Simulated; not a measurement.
Input file:

```
crystal:
  lattice:
    - [-3.0367690248, 3.0367690248, 4.8243885275]
    - [3.0367690248, -3.0367690248, 4.8243885275]
    - [3.0367690248, 3.0367690248, -4.8243885275]
  atoms:
    - { symbol: Ge, position: [0.75, 0.25, 0.5] }
    - { symbol: Ge, position: [0.0, 0.0, 0.0] }
    - { symbol: Se, position: [0.375, 0.8918475985, 0.0168475985] }
    - { symbol: Se, position: [0.875, 0.3581524015, 0.9831524015] }
    - { symbol: Se, position: [0.1081524015, 0.125, 0.4831524015] }
    - { symbol: Se, position: [0.6418475985, 0.625, 0.5168475985] }
basis:
  ecutwfc: 420
kpoints:
  mp_grid: { grid: [6, 6, 6] }
  band_path:
    path:
      - [[0.0, 0.0, 0.0], [0.0, 0.0, 0.5], [0.25, 0.25, 0.25], [0.0, 0.5, 0.0], [0.0, 0.0, 0.0], [0.5, 0.5, -0.5], [0.34905559, 0.65094441, -0.34905559]]
      - [[-0.34905559, 0.34905559, 0.34905559], [0.0, 0.0, 0.0]]
      - [[0.0, 0.0, 0.5], [-0.19811118, 0.19811118, 0.5]]
      - [[0.5, 0.5, -0.19811118], [0.5, 0.5, -0.5]]
    npoints: 14
hamiltonian:
  xc: pbesol
scf:
  occupations: { method: gaussian, width: 0.02 }
  n_extra_bands: 15
output:
  forces: true
  stress: true
  eigenvalues: true
  populations: true
  dos: { projected: true, de: 0.02, nscf_kmesh: { grid: [9, 9, 9] } }
  bader: true
  write_density: true
  write_potential: true
  elf: true
  volumetric_format: npy
```

Run with:

```sh
dft run input.yaml --threads 1 --pin off --max-ram 2560MiB --backend cpu --events-out ev --progress --plain --runs-dir out
```

Below, planes, directions and counts refer to the conventional cell (a = 6.07 Å, b = 6.07 Å, c = 9.65 Å, α = 90.00°, β = 90.00°, γ = 90.00°).

Space group I-42d; a generated structure, not necessarily the stable one; computed pressure about −2 GPa in this cell.

The calculation used an electronic-structure code, DFT PBEsol, scalar-relativistic, plane waves, PAW.

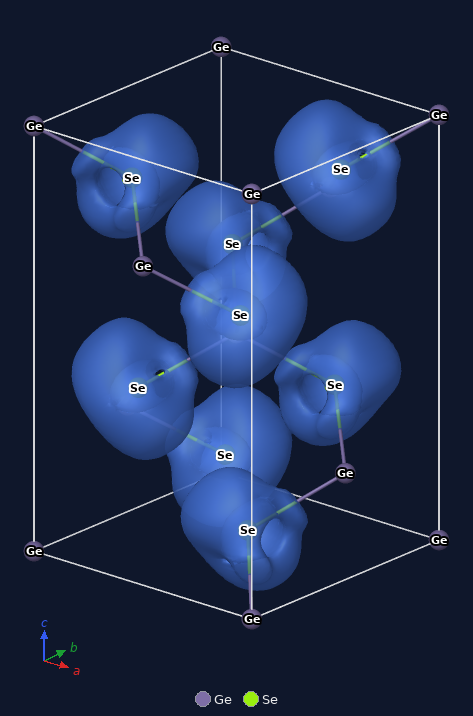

GeSe$_{2}$. Isosurface of the electron localisation function at 0.7 (blue), seen at an oblique angle. Core shells and regions of very low density are left out. Sticks mark near contacts.

In a PAW calculation such maps are meaningful between the atoms, not at the nuclei.

**What do the ELF domains correspond to?**

The surface consists of eight regions on Se in which the atom's valence shell and bonds are merged, counted in one cell of 12 atoms. Any copies at cell faces, edges or corners count once.

Values along some short contacts:
Ge–Se (2.40 Å): the ELF is about 0.75 at the midpoint.

**Metal or insulator at this level of theory?**

It is gapped, with a Kohn–Sham gap of 1.6 eV at the computed k-points, an upper bound to the gap of this method.
